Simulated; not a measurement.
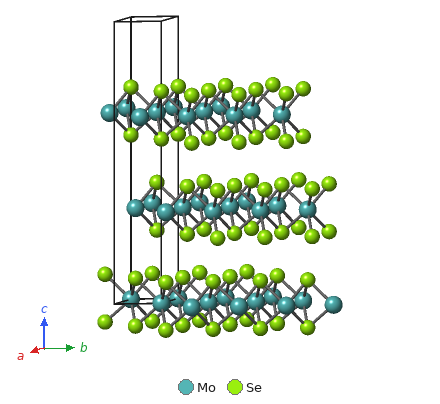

MoSe₂ (space group R3m, No. 160). Coordinates: the input geometry of an electronic-structure calculation (not necessarily at equilibrium); the starting structure was generated, so it need not be a known form of this composition.

Bonds are taken as Mo–Se below 2.8 Å. Atoms with one bond or none are removed and atoms with two bonds are replaced by edges, until no such atom is left.

### What kind of net remains, and which atoms are its nodes?

A binodal (3,6)-connected, two-periodic (layers) net: Se is a 3-connected node; Mo is a 6-connected node, in the ratio 2:1.

### Name the underlying net.

It is the net of the trigonal-prismatic layers of 2H-MoS2.

### How do the layers lie?

The layers lie parallel to (001).

### Give the point symbol of each node (shortest cycle at each angle).

Se: 4³; Mo: 4³·6¹².

### How many nodes does the smallest cycle have?

Four.

The HSE06 single point behind this (3 atoms in its input) took 28 s (wall time) on 4 threads (processor not recorded). The command was `dft run input.yaml --threads 4 --pin off --max-ram 3686MiB --backend cpu --events-out ev --progress --plain --runs-dir out`. The program was a development build.
